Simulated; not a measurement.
# ZnCd3S4: what the fields show

```cif
data_structure
_symmetry_space_group_name_H-M 'P 1'
_symmetry_Int_Tables_number 1
_cell_length_a 4.0963
_cell_length_b 8.2182
_cell_length_c 11.6309
_cell_angle_alpha 90.000
_cell_angle_beta 90.000
_cell_angle_gamma 90.000
_cell_volume 391.54
loop_
_atom_site_label
_atom_site_type_symbol
_atom_site_fract_x
_atom_site_fract_y
_atom_site_fract_z
_atom_site_occupancy
Zn1 Zn 0.00000 0.50000 0.00010 1
Zn2 Zn 0.00000 0.00000 0.50010 1
Cd1 Cd 0.00000 0.00000 0.00154 1
Cd2 Cd 0.00000 0.50000 0.50154 1
Cd3 Cd 0.50000 0.24755 0.25001 1
Cd4 Cd 0.50000 0.74755 0.75001 1
Cd5 Cd 0.50000 0.75245 0.25001 1
Cd6 Cd 0.50000 0.25245 0.75001 1
S1 S 0.50000 0.00000 0.38690 1
S2 S 0.50000 0.50000 0.88690 1
S3 S 0.00000 0.73726 0.11836 1
S4 S 0.00000 0.23726 0.61836 1
S5 S 0.00000 0.26274 0.11836 1
S6 S 0.00000 0.76274 0.61836 1
S7 S 0.50000 0.50000 0.37472 1
S8 S 0.50000 0.00000 0.87472 1
```

Space group Amm2; a structure generated by program, which may or may not match a known phase.

All numbers below come from DFT PBE, scalar-relativistic, plane waves, PAW.

In a PAW calculation such maps are meaningful between the atoms, not at the nuclei.

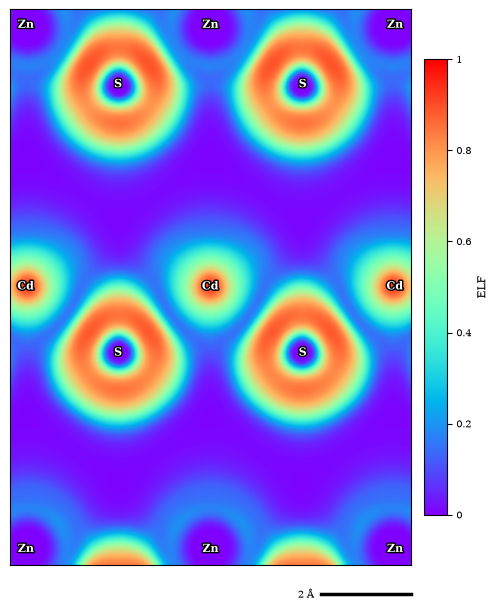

Figure 1. ELF on the (010) plane of the conventional cell.

> What does the map show?

The plane passes through Zn, Cd and S nuclei. Cd–S (2.52 Å): the ELF peaks at about 0.90 in the valence shell of S, 0.8 Å from its nucleus, and is about 0.30 at the midpoint. Zn–S (2.43 Å): the ELF peaks at about 0.90 in the valence shell of S, 0.8 Å from its nucleus, and is about 0.55 at the midpoint. The features right at Cd lie inside the PAW spheres, where the map follows smoothed inner orbitals and isn't to be read closely.

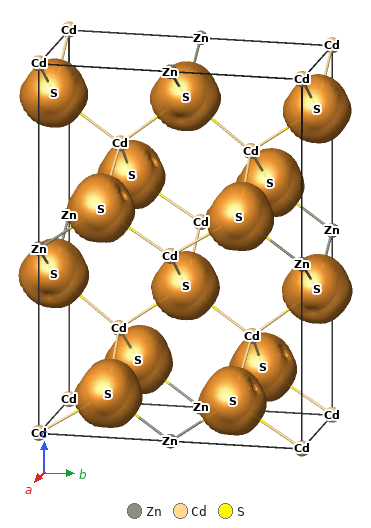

Figure 2. Isosurface of the ELF at 0.8 (orange), seen slightly off an axis. Only the valence region is drawn (cores and ρ < 0.01 e/Å³ removed). Sticks mark near contacts.

> What do the ELF domains correspond to?

At this value the surface marks out eight regions wrapped around S (the valence shell of each), counted in one cell of 16 atoms. Regions shared between cells count once. Along the contacts the grid gives the following. Zn–S (2.39 Å): the ELF peaks at about 0.90 in the valence shell of S, 0.9 Å from its nucleus, and is about 0.55 at the midpoint.

> Does the calculation make it a metal, or give it a gap?

It is gapped, with a Kohn–Sham gap of 1.1 eV on the k-point mesh (the band edges may lie off the mesh, which would make the gap smaller).

> How much charge does the calculation move between the atoms?

Electrons move from Zn and Cd towards S. Bader charges: Zn +0.90, Cd +0.85 and S −0.86 e.

The PBE single point behind this (8 atoms in its input) needed 4.2 min (wall time) on one thread of Intel Xeon Platinum 8488C (Sapphire Rapids), with a peak memory of 1.3 GiB. Command: `dft run input.yaml --threads 1 --pin off --max-ram 2560MiB --backend cpu --events-out ev --progress --plain --runs-dir out`. The host was shared, and the program was a development build.
